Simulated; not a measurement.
HfO2

Input

```
crystal:
  lattice:
    - [0.2032617411, 2.6059849443, 2.6059849443]
    - [2.6059849443, 0.2032617411, 2.6059849443]
    - [2.6059849443, 2.6059849443, 0.2032617411]
  atoms:
    - { symbol: Hf, position: [0.0, 0.0, 0.0] }
    - { symbol: O, position: [0.245873764, 0.245873764, 0.245873764] }
    - { symbol: O, position: [0.754126236, 0.754126236, 0.754126236] }
kpoints:
  mp_grid: { grid: [6, 6, 6] }
  band_path:
    path:
      - [0.0, 0.0, 0.0]
      - [0.5, 0.0, 0.5]
      - [0.625, 0.25, 0.625]
      - [0.375, 0.375, 0.75]
      - [0.5, 0.5, 0.5]
      - [0.5, 0.25, 0.75]
      - [0.0, 0.5, 0.5]
    npoints: 1
hamiltonian:
  xc: hse06
scf:
  occupations: { method: fixed }
  n_extra_bands: 4
output:
  forces: true
  stress: true
  eigenvalues: true
  write_density: true
  write_potential: true
  elf: true
  volumetric_format: npy
```

Launched as:

```sh
dft run input.yaml --threads 4 --pin off --max-ram 4608MiB --backend cpu --events-out ev --progress --plain --runs-dir out
```

Below, planes, directions and counts refer to the conventional cell (a = 3.40 Å, b = 3.40 Å, c = 9.38 Å, α = 90.00°, β = 90.00°, γ = 120.00°).

Space group R-3m; started from the fluorite prototype, which need not be the ambient phase; changed on purpose from its base cell (epitaxial 111 strain -5.0%); computed pressure about 12 GPa in this cell.

The calculation used DFT, HSE06, plane waves, PAW.

Core electrons are frozen (PAW), and the valence fields are smoothed inside the atomic spheres.

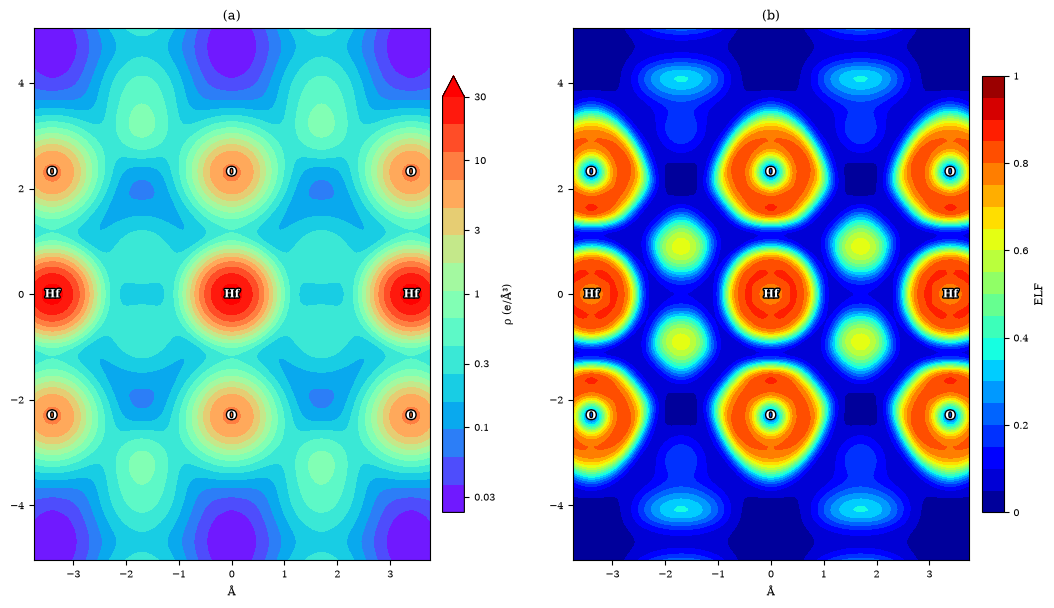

Figure 1. (a) valence pseudo-density; (b) electron localisation function on the (100) plane of the conventional cell.

**Describe what can be read from this map.**

The plane passes through Hf and O nuclei. Hf–O (2.31 Å): the density is about 0.41 e/Å³ at the midpoint; the ELF peaks at about 0.85 in the valence shell of O, 0.7 Å from its nucleus, and drops to about 0.10 between the two atoms (no localised pair shows between them). Between the atoms the lowest density in this plane is 0.02 e/Å³. The features right at Hf lie inside the PAW spheres, where the map follows smoothed inner orbitals and isn't to be read closely.

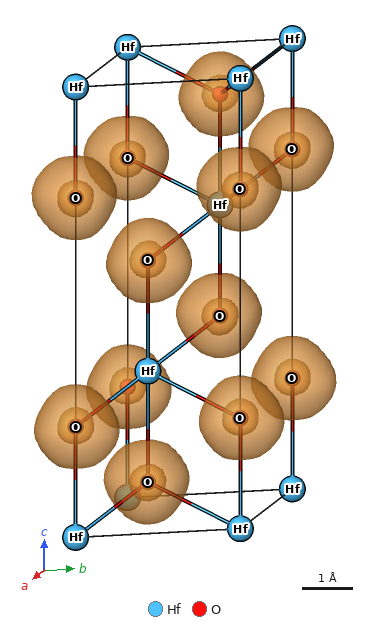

Figure 2. Isosurface of the ELF at 0.7 (orange), seen slightly off an axis. Core shells and regions of very low density are left out. Sticks mark near contacts.

**What do the ELF domains correspond to?**

The ELF exceeds this value in six regions wrapped around O (the valence shell of each), counted in one cell of 9 atoms. Any copies at cell faces, edges or corners count once. Along the contacts the grid gives the following. Hf–O (2.13 Å): the ELF peaks at about 0.85 in the valence shell of O, 0.6 Å from its nucleus, and drops to about 0.15 between the two atoms: no localised pair shows between them.

**Metal or insulator at this level of theory?**

It is gapped, with a Kohn–Sham gap of 5.6 eV at the computed k-points, an upper bound to the gap of this method.

Cost: the HSE06 single point behind this (3 atoms in its input) needed 47 s (wall time) on 4 threads of Intel Xeon at 2.7 GHz, with a peak memory of 1.2 GiB. The host was shared with other jobs. The program was a development build.
